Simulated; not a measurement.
ZrTiO$_{4}$

```cif
data_structure
_symmetry_space_group_name_H-M 'P 1'
_symmetry_Int_Tables_number 1
_cell_length_a 6.1803
_cell_length_b 6.1803
_cell_length_c 6.1803
_cell_angle_alpha 90.000
_cell_angle_beta 90.000
_cell_angle_gamma 90.000
_cell_volume 236.06
loop_
_atom_site_label
_atom_site_type_symbol
_atom_site_fract_x
_atom_site_fract_y
_atom_site_fract_z
_atom_site_occupancy
Zr1 Zr 0.25000 0.75000 0.25000 1
Zr2 Zr 0.75000 0.75000 0.75000 1
Zr3 Zr 0.75000 0.25000 0.25000 1
Zr4 Zr 0.25000 0.25000 0.75000 1
Ti1 Ti 0.50000 0.50000 0.00000 1
Ti2 Ti 0.00000 0.50000 0.50000 1
Ti3 Ti 0.00000 0.00000 0.00000 1
Ti4 Ti 0.50000 0.00000 0.50000 1
O1 O 0.62522 0.87478 0.12522 1
O2 O 0.12522 0.87478 0.62522 1
O3 O 0.12522 0.37478 0.12522 1
O4 O 0.62522 0.37478 0.62522 1
O5 O 0.87478 0.87478 0.37478 1
O6 O 0.37478 0.87478 0.87478 1
O7 O 0.37478 0.37478 0.37478 1
O8 O 0.87478 0.37478 0.87478 1
O9 O 0.87478 0.62522 0.12522 1
O10 O 0.37478 0.62522 0.62522 1
O11 O 0.37478 0.12522 0.12522 1
O12 O 0.87478 0.12522 0.62522 1
O13 O 0.62522 0.62522 0.37478 1
O14 O 0.12522 0.62522 0.87478 1
O15 O 0.12522 0.12522 0.37478 1
O16 O 0.62522 0.12522 0.87478 1
```

Space group F-43m; a cell that goes back to a database of computed crystals (as listed there, or changed since), not necessarily the ambient phase; started from the NdInCu4-216 prototype, which need not be the ambient phase; computed without spin polarisation.

Computed with DFT, r2SCAN+rVV10, plane waves, PAW.

Core electrons are frozen (PAW), and the valence fields are smoothed inside the atomic spheres.

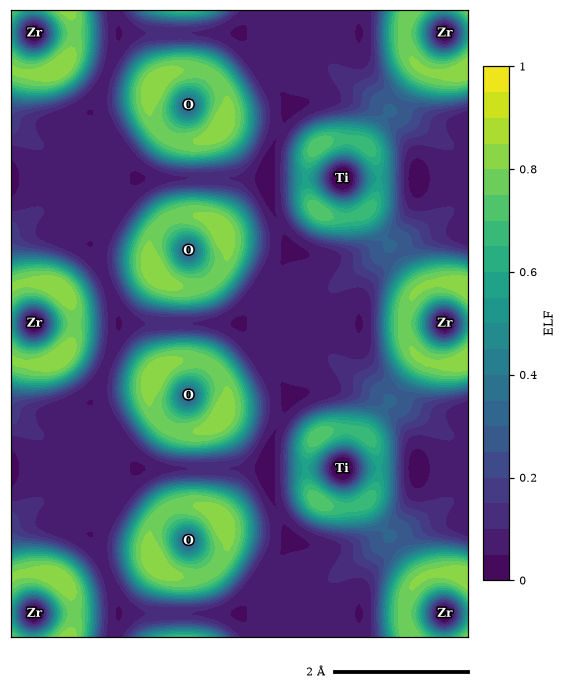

Figure 1. Electron localisation function on the (101) plane of the conventional cell.

> What do the fields say about this system?

- Atoms in the plane: Zr, Ti and O.
- Ti–O (2.56 Å): the ELF is about 0.10 at the midpoint; no localised pair shows between them.
- Zr–O (2.56 Å): the ELF is about 0.10 at the midpoint (no shared electron pair shows on this line).
- Zr–Ti (2.68 Å): the ELF is about 0.30 at the midpoint.
- The features right at Zr and Ti lie inside the PAW spheres, where the map follows smoothed inner orbitals and isn't to be read closely.

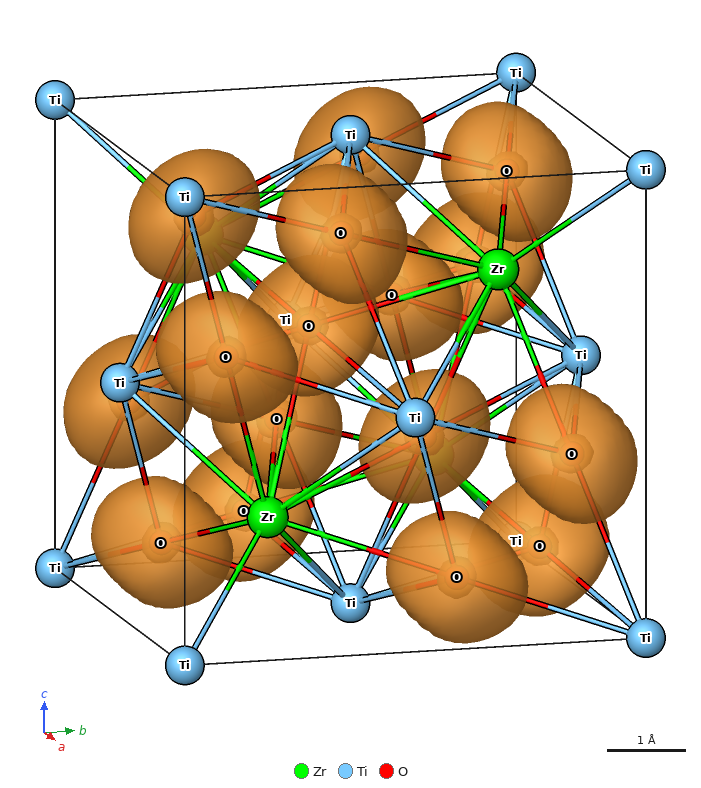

Figure 2. Isosurface of the ELF at 0.6 (orange), seen slightly off an axis. Only the valence region is drawn (cores and ρ < 0.01 e/Å³ removed). Sticks mark near contacts.

> What do the ELF domains correspond to?

At this value the surface marks out 16 regions wrapped around O (the valence shell of each), counted in one cell of 24 atoms. Any copies at cell faces, edges or corners count once.

The r2SCAN+rVV10 relaxation behind this (6 atoms in its input) took 26 s of wall time on 2 threads of Arm Neoverse V1, with a peak memory of 0.56 GiB. Command: `dft run input.yaml --threads 2 --pin off --max-ram 2211MiB --backend cpu --events-out ev --progress --plain --runs-dir out`. The host was shared, so the time is rough. The program was a development build.
